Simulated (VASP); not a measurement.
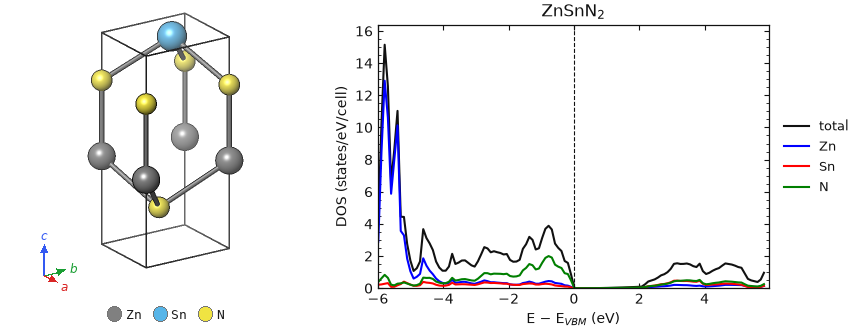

Density of states, beside the structure. Energies are counted from the top of the valence band. The partial curves are projected inside the PAW spheres; the rest of the total lies in parts that aren't drawn and between the spheres.

System: ZnSnN₂, space group P3m1 (No. 156), 4 atoms in the cell; a = 3.272 Å, c = 5.449 Å (hexagonal axes).

Level of theory: PBE, VASP PAW PBE potentials, release 64 (Zn, Sn_d, N), no spin polarisation, no spin-orbit coupling, 12×12×6 k mesh in the self-consistent step, 520 eV cutoff, Gaussian smearing of 0.1 eV; code VASP 6.6.1.

> Is there a gap at the Fermi level, and how wide?

There is a gap; over the k points computed it is 0.38 eV.

> Which states form the top of the valence band?

By projected weight, the top eV of the valence band is N (75 %) and Zn (16 %).

The density of states was taken on a 18×18×9 mesh with the tetrahedron method. LDA, GGA and most meta-GGA functionals understate gaps. The cell was built by a generator and needn't be a form met in nature.

The VASP run behind this (4 atoms in its input) needed 36 s on 4 MPI ranks of Intel Xeon Platinum 8559C (Emerald Rapids). Command: `mpirun -np 4 vasp_std > vasp.out`. The host was shared, so the time is rough.
